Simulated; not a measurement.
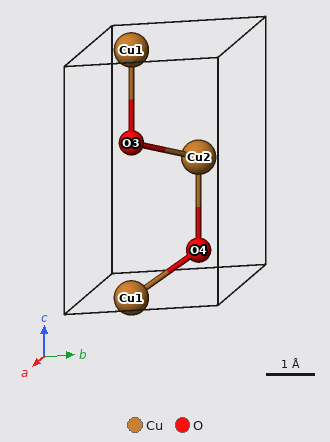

Fig. 1: The structure as given in the input (ball-and-stick view of the cell of the calculation, seen slightly off an axis; atoms are numbered from 1 in the order of the input). Near neighbours in the crystal (not all of them lie inside the picture): Cu has 4 O at 2.01 to 2.02 Å; O has 4 Cu at 2.01 to 2.02 Å.

# CuO: a changed input and its effect

System: CuO (4 atoms in the cell).
Method of run 1: DFT LDA+U+J, spin-orbit coupling, plane waves, PAW, U = 7 eV, J = 0.7 eV on Cu atom 1 d; U = 7 eV, J = 0.7 eV on Cu atom 2 d.

The structure was built on a prototype by a generator; it need not be a known phase. Text and figures count atoms from 1; the logs count them from 0 in places.

**Input, run 1**
```yaml
crystal:
  lattice:
    - [3.28802443, 0.0, 0.0]
    - [-1.64401221, 2.84751268, 0.0]
    - [0.0, 0.0, 5.38502486]
  atoms:
    - { symbol: Cu, position: [0.6666666667, 0.3333333333, 0.0], spin: 1.0, spin_axis: [0.0, 0.0, 1.0] }
    - { symbol: Cu, position: [0.3333333333, 0.6666666667, 0.5], spin: 1.0, spin_axis: [0.0, 0.0, -1.0] }
    - { symbol: O, position: [0.6666666667, 0.3333333333, 0.6252] }
    - { symbol: O, position: [0.3333333333, 0.6666666667, 0.1252] }
basis:
  ecutwfc: 420
  ecutrho_ratio: 4
kpoints:
  mp_grid: { grid: [7, 7, 4] }
hamiltonian:
  xc: lda
  hubbard:
    sites:
      - { site: 0, l: d, u: 7.0, j: 0.7, starting_ns: [{ occupation_matrix: s0 }] }
      - { site: 1, l: d, u: 7.0, j: 0.7, starting_ns: [{ occupation_matrix: s1 }] }
    occupation_matrices:
      s0:
        spinor_matrix:
          - [[0.97, 0.0], [0.0, 0.0], [0.0, 0.0], [0.0, 0.0], [0.0, 0.0], [0.0, 0.0], [0.0, 0.0], [0.0, 0.0], [0.0, 0.0], [0.0, 0.0]]
          - [[0.0, 0.0], [0.97, 0.0], [0.0, 0.0], [0.0, 0.0], [0.0, 0.0], [0.0, 0.0], [0.0, 0.0], [0.0, 0.0], [0.0, 0.0], [0.0, 0.0]]
          - [[0.0, 0.0], [0.0, 0.0], [0.97, 0.0], [0.0, 0.0], [0.0, 0.0], [0.0, 0.0], [0.0, 0.0], [0.0, 0.0], [0.0, 0.0], [0.0, 0.0]]
          - [[0.0, 0.0], [0.0, 0.0], [0.0, 0.0], [0.97, 0.0], [0.0, 0.0], [0.0, 0.0], [0.0, 0.0], [0.0, 0.0], [0.0, 0.0], [0.0, 0.0]]
          - [[0.0, 0.0], [0.0, 0.0], [0.0, 0.0], [0.0, 0.0], [0.97, 0.0], [0.0, 0.0], [0.0, 0.0], [0.0, 0.0], [0.0, 0.0], [0.0, 0.0]]
          - [[0.0, 0.0], [0.0, 0.0], [0.0, 0.0], [0.0, 0.0], [0.0, 0.0], [0.97, 0.0], [0.0, 0.0], [0.0, 0.0], [0.0, 0.0], [0.0, 0.0]]
          - [[0.0, 0.0], [0.0, 0.0], [0.0, 0.0], [0.0, 0.0], [0.0, 0.0], [0.0, 0.0], [0.02, 0.0], [0.0, 0.0], [0.0, 0.0], [0.0, 0.0]]
          - [[0.0, 0.0], [0.0, 0.0], [0.0, 0.0], [0.0, 0.0], [0.0, 0.0], [0.0, 0.0], [0.0, 0.0], [0.97, 0.0], [0.0, 0.0], [0.0, 0.0]]
          - [[0.0, 0.0], [0.0, 0.0], [0.0, 0.0], [0.0, 0.0], [0.0, 0.0], [0.0, 0.0], [0.0, 0.0], [0.0, 0.0], [0.97, 0.0], [0.0, 0.0]]
          - [[0.0, 0.0], [0.0, 0.0], [0.0, 0.0], [0.0, 0.0], [0.0, 0.0], [0.0, 0.0], [0.0, 0.0], [0.0, 0.0], [0.0, 0.0], [0.97, 0.0]]
      s1:
        spinor_matrix:
          - [[0.97, 0.0], [0.0, 0.0], [0.0, 0.0], [0.0, 0.0], [0.0, 0.0], [0.0, 0.0], [0.0, 0.0], [0.0, 0.0], [0.0, 0.0], [0.0, 0.0]]
          - [[0.0, 0.0], [0.02, 0.0], [0.0, 0.0], [0.0, 0.0], [0.0, 0.0], [0.0, 0.0], [0.0, 0.0], [0.0, 0.0], [0.0, 0.0], [0.0, 0.0]]
          - [[0.0, 0.0], [0.0, 0.0], [0.97, 0.0], [0.0, 0.0], [0.0, 0.0], [0.0, 0.0], [0.0, 0.0], [0.0, 0.0], [0.0, 0.0], [0.0, 0.0]]
          - [[0.0, 0.0], [0.0, 0.0], [0.0, 0.0], [0.97, 0.0], [0.0, 0.0], [0.0, 0.0], [0.0, 0.0], [0.0, 0.0], [0.0, 0.0], [0.0, 0.0]]
          - [[0.0, 0.0], [0.0, 0.0], [0.0, 0.0], [0.0, 0.0], [0.97, 0.0], [0.0, 0.0], [0.0, 0.0], [0.0, 0.0], [0.0, 0.0], [0.0, 0.0]]
          - [[0.0, 0.0], [0.0, 0.0], [0.0, 0.0], [0.0, 0.0], [0.0, 0.0], [0.97, 0.0], [0.0, 0.0], [0.0, 0.0], [0.0, 0.0], [0.0, 0.0]]
          - [[0.0, 0.0], [0.0, 0.0], [0.0, 0.0], [0.0, 0.0], [0.0, 0.0], [0.0, 0.0], [0.97, 0.0], [0.0, 0.0], [0.0, 0.0], [0.0, 0.0]]
          - [[0.0, 0.0], [0.0, 0.0], [0.0, 0.0], [0.0, 0.0], [0.0, 0.0], [0.0, 0.0], [0.0, 0.0], [0.97, 0.0], [0.0, 0.0], [0.0, 0.0]]
          - [[0.0, 0.0], [0.0, 0.0], [0.0, 0.0], [0.0, 0.0], [0.0, 0.0], [0.0, 0.0], [0.0, 0.0], [0.0, 0.0], [0.97, 0.0], [0.0, 0.0]]
          - [[0.0, 0.0], [0.0, 0.0], [0.0, 0.0], [0.0, 0.0], [0.0, 0.0], [0.0, 0.0], [0.0, 0.0], [0.0, 0.0], [0.0, 0.0], [0.97, 0.0]]
    ns_hold: { iters: 12 }
scf:
  occupations: { method: gaussian, width: 0.05 }
  lower_state_search: "off"
  max_iter: 150
output:
  forces: true
  stress: true
  eigenvalues: true
  populations: true
  hubbard: { sites: [{ site: 0, l: d }, { site: 1, l: d }] }
magnetization:
  noncollinear: true
  spin_orbit: true
```

Launched with:
```bash
dft run input.yaml --threads 4 --pin off --max-ram 6144MiB --backend cpu --events-out ev --progress --plain --runs-dir out
```

Hardware: 4 threads of Intel Xeon (Emerald Rapids), 12 GiB of memory available, shared host.

**Output, shortened to warnings, some set-up lines, iterations and results (run 1)**
```
Warning: crystal.symmetry: narrowed to the stabiliser of the occupation matrices — unitary ops 6 → 2, anti-unitary 6 → 2; lowered by the specified shells (site 0, l: d), (site 1, l: d); largest admitted image defect 1.7e-9, smallest excluded 7.1e-1 — at a splitting's scale: the group the occupation matrices' own texture admits
Warning: output.stress: scf.convergence.dr2_threshold = 1e-7 eV (the SCF's general default) is looser than the 4e-10 eV advised for a printed stress (1e-10 eV for each atom of the cell: 4). What an SCF threshold leaves in a stress goes as its square root, and in the free energy as the threshold itself, and one threshold admits the most on a small cell: of the crystals measured, under no hybrid …
WARN: hamiltonian.hubbard: on 2 of 2 specified blocks the occupation matrix of this SCF's result fails the test of the specified filling. At site 0 (sites count from 0 in the list of atoms of the cell that this SCF solves) the least filled combination of the orbitals specified full has occupation 0.887, and the fullest combination of the orbitals specified empty has occupation 0.969; the filling …
Basis set: ecut = 420 eV, 989 PW (Γ)
Symmetry: 2 space group operations + 2 with time reversal
k-points: 84 of 196 (time reversal used)
Initial density: superposition of atomic densities (chi_scale 0.1, normalization cell, long waves kept (reshape's long-wave potential 0.00 eV rms))
[...]
SCF iter   1: F=—  HF=-14214.665461 eV  |F-HF|=—  |Δ(HF+E_count)|=         —  Δρ=1.01e-1  dr2=2.35e0  dr2_m=4.70e-1  ethr=3.10e-3  |M|=2.64e-3 ∫|m|=1.96e0 μB  |m|>n=0.0e0 …
SCF iter   2: F=—  HF=-14214.551588 eV  |F-HF|=—  |Δ(HF+E_count)|=   1.14e-1  Δρ=6.16e-2  dr2=7.38e-1  dr2_m=2.13e-1  ethr=3.10e-3  |M|=3.51e-3 ∫|m|=1.91e0 μB  |m|>n=0.0e0 …
SCF iter   3: F=—  HF=-14214.491662 eV  |F-HF|=—  |Δ(HF+E_count)|=   5.99e-2  Δρ=3.00e-2  dr2=1.46e-1  dr2_m=1.04e-1  ethr=1.48e-3  |M|=4.19e-3 ∫|m|=1.88e0 μB  |m|>n=0.0e0 …
SCF iter   4: F=—  HF=-14214.474783 eV  |F-HF|=—  |Δ(HF+E_count)|=   1.69e-2  Δρ=2.19e-2  dr2=5.55e-3  dr2_m=5.56e-2  ethr=2.92e-4  |M|=4.62e-3 ∫|m|=1.86e0 μB  |m|>n=0.0e0 …
SCF iter   5: F=—  HF=-14214.496435 eV  |F-HF|=—  |Δ(HF+E_count)|=   2.17e-2  Δρ=1.57e-2  dr2=1.93e-3  dr2_m=2.84e-2  ethr=1.11e-5  |M|=4.74e-3 ∫|m|=1.87e0 μB  |m|>n=0.0e0 …
[... 52 lines ...]
SCF iter  58: F=—  HF=-14215.926727 eV  |F-HF|=—  |Δ(HF+E_count)|=   8.24e-7  Δρ=3.83e-5  dr2=2.25e-8  dr2_m=2.28e-7  ethr=2.00e-10  |M|=1.66e0 ∫|m|=1.69e0 μB  |m|>n=0.0e0 …
SCF iter  59: F=-14215.926727 eV  HF=-14215.926727 eV  |F-HF|=1.15e-8  |Δ(HF+E_count)|=   2.34e-7  Δρ=9.49e-6  dr2=1.56e-9  dr2_m=1.24e-8  ethr=4.50e-11  |M|=1.66e0 …
SCF iter  60: F=-14215.926727 eV  HF=-14215.926727 eV  |F-HF|=8.53e-10  |Δ(HF+E_count)|=   2.55e-8  Δρ=6.23e-6  dr2=1.04e-9  dr2_m=5.00e-9  ethr=3.12e-12  |M|=1.66e0 …
SCF iter  61: F=-14215.926727 eV  HF=-14215.926727 eV  |F-HF|=2.84e-9  |Δ(HF+E_count)|=   4.87e-9  Δρ=2.75e-6  dr2=1.99e-9  dr2_m=1.94e-10  ethr=2.08e-12  |M|=1.66e0 …
SCF 1 converged in 61 iterations: F = -14215.926727 eV  dr2 = 1.99e-9
SCF converged after 61 iterations
Magnetization: |M| = 1.6564 μB,  M = (-0.0000, -1.6564, +0.0000) μB
Absolute magnetization: 1.6933 μB (∫|m|, with the PAW one-centre terms)
  site 0: m = (-0.0000, -0.3596, +0.0000) μB, |m| = 0.3596 μB  (R = 0.83 Å)
  site 1: m = (-0.0000, -0.3596, -0.0000) μB, |m| = 0.3596 μB  (R = 0.83 Å)
  site 2: m = (-0.0000, -0.4338, -0.0000) μB, |m| = 0.4338 μB  (R = 0.83 Å)
  site 3: m = (-0.0000, -0.4338, +0.0000) μB, |m| = 0.4338 μB  (R = 0.83 Å)
Free energy (F): -14215.926727 eV
Harris-Foulkes:  -14215.926727 eV  (|F-HF|=2.84e-9)
Internal energy: -14215.922204 eV  (E = F + TS)
E sigma→0 (E₀):  -14215.924466 eV
Entropy (-TS):   -0.004523 eV (-1.131 meV/atom)
Fermi energy:    6.888590 eV
--- Per-component energies (eV) ---
  E_band       = -1055.875912
  E_kinetic    = 935.923997
  E_local      = -10687.995133  (includes V_loc(G=0)·N_el)
  E_nonlocal   = 905.230364
  E_hartree    = 4625.692049
  E_xc         = -315.248433
  E_vxc        = -407.150941  (∫ρ·V_xc dr)
  E_hubbard    = 2.348198  (on-site DFT+U / exact-exchange correction)
  E_vhub       = -55.713466  (the Hubbard potential's part of the band-sum identity)
  E_paw        = -3491.733331  (= ΣΔE_a)
  E_vpaw       = -997.554462  (= ΣTr[D̂ρ^β])
  E_aug_tail   = 0.005457  (compensation charges beyond the density's cutoff)
  E_ewald      = -6191.243701
  E_core_change = 1.098330  (= ΣΔE_core)
  E_smearing   = -0.004523  (= −TS)
  E_closure    = -0.000000  (closes the sum)
  Σ components = -14215.926727   (vs F -14215.926727, Δ=0.00e0)
--- DFT+U+J on-site energies (Liechtenstein; fll double counting; per corrected site; eV) ---
  site 0 (l=d): U=7.0000  J=0.7000  Tr N=9.5889  E_int=276.672973  E_dc=275.498874  E_U=1.174099
  site 1 (l=d): U=7.0000  J=0.7000  Tr N=9.5889  E_int=276.672973  E_dc=275.498874  E_U=1.174099
--- Hubbard shell moments (per corrected site; Tr N, ν in electrons; μ in μ_B) ---
  shell 0: Tr N=9.5889  μ_S=(-0.0000, -0.3239, +0.0000)  μ_L=(-0.0000, -0.0425, +0.0003)  μ=(-0.0000, -0.3664, +0.0004)  ν=0.0177 along (-0.000, -1.000, +0.000)
  shell 1: Tr N=9.5889  μ_S=(-0.0000, -0.3239, -0.0000)  μ_L=(-0.0000, -0.0425, -0.0003)  μ=(-0.0000, -0.3664, -0.0004)  ν=0.0177 along (-0.000, -1.000, -0.000)
--- Specified on-site occupations, and those of the state reported ---
  electrons in the specified blocks: 17.5000 specified, 19.1778 found
  site 1 (l=d): largest change of an orbital's occupation 0.9510; electrons 8.7500 specified, 9.5889 found; spectral distance 0.8703
  site 0 (l=d): largest change of an orbital's occupation 0.9510; electrons 8.7500 specified, 9.5889 found; spectral distance 0.8703
--- Forces (eV/Å), atoms counted from 1 ---
[...]
```

The input of run 2 differs as follows (lines with − go, lines with + come):
```diff
-    - { symbol: Cu, position: [0.6666666667, 0.3333333333, 0.0], spin: 1.0, spin_axis: [0.0, 0.0, 1.0] }
-    - { symbol: Cu, position: [0.3333333333, 0.6666666667, 0.5], spin: 1.0, spin_axis: [0.0, 0.0, -1.0] }
+    - { symbol: Cu, position: [0.6666666667, 0.3333333333, 0.0], spin: 0.3, spin_axis: [0.0, 0.0, 1.0] }
+    - { symbol: Cu, position: [0.3333333333, 0.6666666667, 0.5], spin: 0.3, spin_axis: [0.0, 0.0, -1.0] }
-          - [[0.0, 0.0], [0.0, 0.0], [0.0, 0.0], [0.0, 0.0], [0.0, 0.0], [0.0, 0.0], [0.02, 0.0], [0.0, 0.0], [0.0, 0.0], [0.0, 0.0]]
+          - [[0.0, 0.0], [0.0, 0.0], [0.0, 0.0], [0.0, 0.0], [0.0, 0.0], [0.0, 0.0], [0.97, 0.0], [0.0, 0.0], [0.0, 0.0], [0.0, 0.0]]
-          - [[0.0, 0.0], [0.02, 0.0], [0.0, 0.0], [0.0, 0.0], [0.0, 0.0], [0.0, 0.0], [0.0, 0.0], [0.0, 0.0], [0.0, 0.0], [0.0, 0.0]]
+          - [[0.0, 0.0], [0.97, 0.0], [0.0, 0.0], [0.0, 0.0], [0.0, 0.0], [0.0, 0.0], [0.0, 0.0], [0.0, 0.0], [0.0, 0.0], [0.0, 0.0]]
-    ns_hold: { iters: 12 }
+    ns_hold: until_converged
```

What does this change do to the results?

With the same functional and potentials, run 2 lies 12.8 meV per atom higher. The net moment of the cell goes from 1.66 to 0.00 μB. The pressure goes from −15.67 to −16.57 GPa. The irreducible k-points go from 84 to 36. On the same kind of shared host run 2 took about 0.21 times as long.

**Output, shortened to warnings, some set-up lines, iterations and results (run 2)**
```
Warning: output.stress: scf.convergence.dr2_threshold = 1e-7 eV (the SCF's general default) is looser than the 4e-10 eV advised for a printed stress (1e-10 eV for each atom of the cell: 4). What an SCF threshold leaves in a stress goes as its square root, and in the free energy as the threshold itself, and one threshold admits the most on a small cell: of the crystals measured, under no hybrid …
WARN: the starting moments were not kept: the SCF closed with an absolute magnetisation of 2.7e-5 μB, where they sum to 0.6 μB in size (2 sites). That is at most 0.1 of that sum. Measured as dr2_m measures the in/out step, that magnetisation stands 3.7e-10 eV from none, at or under the dr2_threshold of 1.0e-7 eV: it is no larger than a step whose dr2_m would equal this threshold. The system may …
Basis set: ecut = 420 eV, 989 PW (Γ)
Symmetry: 6 space group operations + 6 with time reversal
k-points: 36 of 196 (time reversal used)
Initial density: superposition of atomic densities (chi_scale 0.1, normalization cell, long waves kept (reshape's long-wave potential 0.00 eV rms))
[...]
SCF iter   1: F=—  HF=-14216.477327 eV  |F-HF|=—  |Δ(HF+E_count)|=         —  Δρ=1.04e-1  dr2=4.33e0  dr2_m=3.07e-1  ethr=3.10e-3  |M|=3.20e-17 ∫|m|=1.29e-1 μB  |m|>n=0.0e0 …
SCF iter   2: F=—  HF=-14215.710495 eV  |F-HF|=—  |Δ(HF+E_count)|=   7.67e-1  Δρ=3.41e-2  dr2=2.35e-1  dr2_m=1.28e-1  ethr=3.10e-3  |M|=3.96e-17 ∫|m|=1.69e-1 μB  |m|>n=0.0e0 …
SCF iter   3: F=—  HF=-14215.724692 eV  |F-HF|=—  |Δ(HF+E_count)|=   1.42e-2  Δρ=2.45e-2  dr2=6.22e-2  dr2_m=6.92e-2  ethr=4.69e-4  |M|=3.95e-17 ∫|m|=1.61e-1 μB  |m|>n=0.0e0 …
SCF iter   4: F=—  HF=-14215.798184 eV  |F-HF|=—  |Δ(HF+E_count)|=   7.35e-2  Δρ=1.78e-2  dr2=3.58e-2  dr2_m=3.66e-2  ethr=1.24e-4  |M|=3.19e-17 ∫|m|=1.57e-1 μB  |m|>n=0.0e0 …
SCF iter   5: F=—  HF=-14215.832055 eV  |F-HF|=—  |Δ(HF+E_count)|=   3.39e-2  Δρ=1.35e-2  dr2=9.92e-3  dr2_m=2.10e-2  ethr=7.15e-5  |M|=3.45e-17 ∫|m|=1.46e-1 μB  |m|>n=0.0e0 …
[... 22 lines ...]
SCF iter  28: F=-14215.875494 eV  HF=-14215.875494 eV  |F-HF|=2.28e-9  |Δ(HF+E_count)|=   1.90e-9  Δρ=7.68e-6  dr2=3.41e-11  dr2_m=6.82e-9  ethr=1.00e-12  |M|=3.06e-18 …
SCF iter  29: F=-14215.875494 eV  HF=-14215.875494 eV  |F-HF|=2.18e-9  |Δ(HF+E_count)|=  3.29e-10  Δρ=7.59e-6  dr2=8.52e-11  dr2_m=6.66e-9  ethr=1.00e-12  |M|=3.40e-18 …
SCF iter  30: F=-14215.875494 eV  HF=-14215.875494 eV  |F-HF|=1.57e-9  |Δ(HF+E_count)|=   4.39e-9  Δρ=6.41e-6  dr2=2.27e-11  dr2_m=4.75e-9  ethr=1.00e-12  |M|=3.00e-18 …
SCF iter  31: F=-14215.875494 eV  HF=-14215.875494 eV  |F-HF|=5.46e-12  |Δ(HF+E_count)|=   1.09e-8  Δρ=2.60e-7  dr2=4.06e-12  dr2_m=7.83e-12  ethr=1.00e-12  |M|=5.00e-18 …
SCF 1 converged in 31 iterations: F = -14215.875494 eV  dr2 = 4.06e-12
SCF converged after 31 iterations
Magnetization: |M| = 0.0000 μB,  M = (+0.0000, -0.0000, +0.0000) μB
Absolute magnetization: 0.0000 μB (∫|m|, with the PAW one-centre terms)
  site 0: m = (+0.0000, -0.0000, -0.0000) μB, |m| = 0.0000 μB  (R = 0.83 Å)
  site 1: m = (+0.0000, -0.0000, +0.0000) μB, |m| = 0.0000 μB  (R = 0.83 Å)
  site 2: m = (+0.0000, +0.0000, +0.0000) μB, |m| = 0.0000 μB  (R = 0.83 Å)
  site 3: m = (+0.0000, +0.0000, -0.0000) μB, |m| = 0.0000 μB  (R = 0.83 Å)
Free energy (F): -14215.875494 eV
Harris-Foulkes:  -14215.875494 eV  (|F-HF|=5.46e-12)
Internal energy: -14215.866553 eV  (E = F + TS)
E sigma→0 (E₀):  -14215.871024 eV
Entropy (-TS):   -0.008941 eV (-2.235 meV/atom)
Fermi energy:    6.791217 eV
--- Per-component energies (eV) ---
  E_band       = -1055.088122
  E_kinetic    = 935.743028
  E_local      = -10689.169829  (includes V_loc(G=0)·N_el)
  E_nonlocal   = 905.631141
  E_hartree    = 4626.899910
  E_xc         = -315.169777
  E_vxc        = -407.038796  (∫ρ·V_xc dr)
  E_hubbard    = 2.381985  (on-site DFT+U / exact-exchange correction)
  E_vhub       = -55.709190  (the Hubbard potential's part of the band-sum identity)
  E_paw        = -3492.043079  (= ΣΔE_a)
  E_vpaw       = -998.349549  (= ΣTr[D̂ρ^β])
  E_aug_tail   = 0.005439  (compensation charges beyond the density's cutoff)
  E_ewald      = -6191.243701
  E_core_change = 1.098330  (= ΣΔE_core)
  E_smearing   = -0.008941  (= −TS)
  E_closure    = 0.000000  (closes the sum)
  Σ components = -14215.875494   (vs F -14215.875494, Δ=0.00e0)
--- DFT+U+J on-site energies (Liechtenstein; fll double counting; per corrected site; eV) ---
  site 0 (l=d): U=7.0000  J=0.7000  Tr N=9.5989  E_int=277.317121  E_dc=276.126128  E_U=1.190992
  site 1 (l=d): U=7.0000  J=0.7000  Tr N=9.5989  E_int=277.317121  E_dc=276.126128  E_U=1.190992
--- Hubbard shell moments (per corrected site; Tr N, ν in electrons; μ in μ_B) ---
  shell 0: Tr N=9.5989  μ_S=(-0.0000, -0.0000, -0.0000)  μ_L=(-0.0000, -0.0000, -0.0000)  μ=(-0.0000, -0.0000, -0.0000)  ν=0.0204 (axis n/a)
  shell 1: Tr N=9.5989  μ_S=(+0.0000, -0.0000, +0.0000)  μ_L=(-0.0000, -0.0000, +0.0000)  μ=(-0.0000, -0.0000, +0.0000)  ν=0.0204 (axis n/a)
--- Specified on-site occupations, and those of the state reported ---
  electrons in the specified blocks: 19.4000 specified, 19.1978 found
  site 1 (l=d): largest change of an orbital's occupation 0.0423; electrons 9.7000 specified, 9.5989 found; spectral distance 0.0887
  site 0 (l=d): largest change of an orbital's occupation 0.0423; electrons 9.7000 specified, 9.5989 found; spectral distance 0.0887
--- Forces (eV/Å), atoms counted from 1 ---
  atom   1  Cu     0.00000000    -0.00000000    -0.05072248
[...]
```

**The two runs side by side**

| quantity | run 1 | run 2 |
| --- | --- | --- |
| outcome | converged | converged |
| free energy per atom (eV) | −3553.9817 | −3553.9689 |
| energy per atom, smearing taken to zero (eV) | −3553.9811 | −3553.9678 |
| gap on the mesh (eV) | 0.00 | 0.00 |
| net moment of the cell (μB) | 1.66 | 0.00 |
| absolute moment of the cell (μB) | 1.69 | 0.00 |
| pressure (GPa) | −15.67 | −16.57 |
| largest force (eV/Å) | 0.055 | 0.051 |
| irreducible k-points | 84 | 36 |
| plane waves at Γ | 989 | 989 |
| wall time (shared host) | 97 s | 21 s |

For run 1: Warnings: the typed occupations were not kept; the SCF threshold is looser than advised for the printed stress; the occupation matrices lower the symmetry. The cell is under a tension of 15.7 GPa at this level, so it is not at its volume of zero pressure. For run 2: Warnings: starting moments were lost or changed; the SCF threshold is looser than advised for the printed stress. The cell is under a tension of 16.6 GPa at this level, so it is not at its volume of zero pressure.
